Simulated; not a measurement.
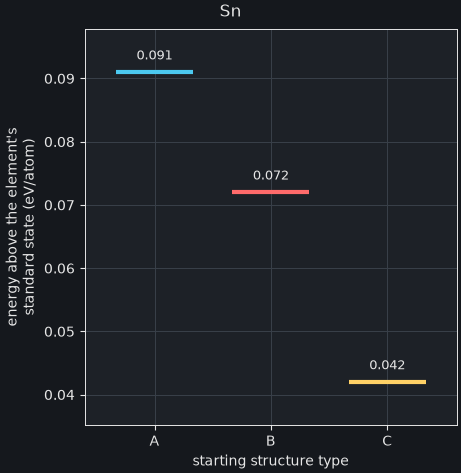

The picture above shows the energy above the element's standard state of each starting structure type for Sn. The labels are replaced by letters. In alphabetical order the cases are: F type; Ga type; Sb type.

Method: a formula put on the sites of a structure type, uncorrected energy per atom over the elements' standard states (H N O F Cl as gases), plane-wave PAW DFT, cell and atoms relaxed at 0 K and 0 GPa, spin start parallel or as listed, metals to 4 meV/atom. Level: PBE, no spin polarisation.

- wave cutoff: 420 eV

The names give the starting types; a cell can relax into another structure.

**Which letter stands for which starting structure type?**

A: Ga type (0.091 eV/atom); B: Sb type (0.072 eV/atom); C: F type (0.042 eV/atom).

Time and hardware: 3 timed runs behind this (PBE cell relaxation) needed 66 s to 12 min of wall time each, on one thread (processor not recorded). The program was a development build.
